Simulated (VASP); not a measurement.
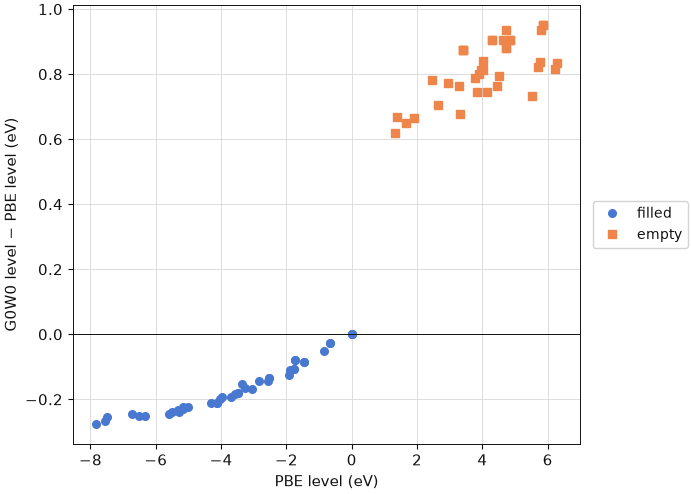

Change of each level from PBE to G0W0 against its PBE energy, both sets counted from their own valence top.

System: zincblende BP, space group F-43m, 2 atoms in the primitive cell, relaxed with r2SCAN; cubic a = 4.537 Å. Starting point: PBE, VASP PAW GW set, no spin polarisation, no spin-orbit coupling, 6×6×6 k mesh, 500 eV cutoff, Gaussian smearing of 0.01 eV (VASP 6.6.1). Many-body step: G0W0 with empty bands 69, screening cutoff 120 eV and frequency points 64.

Question: By how much does the gap open?

Answer: Over the k points that were corrected, the smallest gap goes from 1.33 eV in PBE (Γ to X) to 1.95 eV in G0W0 (Γ to X), a change of +0.62 eV (+46 %).

Question: Is the valence band stretched or squeezed?

Answer: Down to 7.8 eV under the top, the filled levels drop by about 0.04 eV more for each eV of depth, so the valence band is stretched by about 4 %.

Question: What are the quasiparticle weights at the band edges?

Answer: The quasiparticle weight (renormalisation factor) lies between 0.75 and 0.80 for the top filled and first empty levels.

| k point | PBE direct gap (eV) | G0W0 direct gap (eV) |
| --- | --- | --- |
| Γ | 3.40 | 4.28 |
| X | 5.45 | 6.28 |
| L | 5.54 | 6.43 |

The k mesh is thin for GW. Bands, cutoffs and mesh are finite, so these values aren't at the basis limit.
